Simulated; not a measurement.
FeSb

```
Fe Sb
1.0
     5.58622    2.79311    2.79311
     2.79311    5.58622    2.79311
     2.79311    2.79311    5.58622
Fe Sb
2 2
Direct
  0.00000 0.00000 0.00000
  0.50000 0.50000 0.50000
  0.25000 0.25000 0.25000
  0.75000 0.75000 0.75000
```

Space group Fm-3m (the run itself found R-3m); built by placing these elements on a known structure type; site moments Fe: +3.3 μB and −3.3 μB in one cell of 4 atoms (antiferromagnetic in this solution, which needn't be the ground state, with some nearest magnetic neighbours parallel and some opposed); spin-polarised.

Level of theory: DFT, PAW plane waves, r2SCAN.

Predict the electron localisation function between the atoms.

Answer. Fe–Sb (2.79 Å): the ELF reaches about 0.60 near the midpoint.

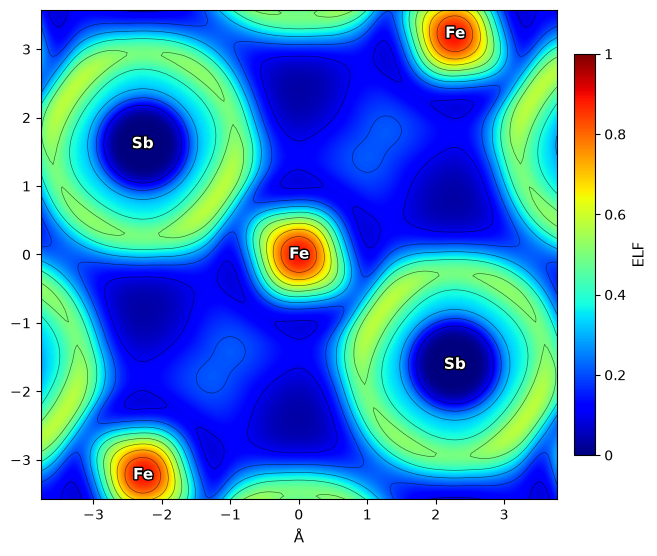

Computed electron localisation function on the (011̄) plane of the calculation cell. 

In a PAW calculation such maps are meaningful between the atoms, not at the nuclei.

Time and hardware: the run behind this (4 atoms in its input) took 2.7 min (wall time) on one thread (processor not recorded). The program was a development build.
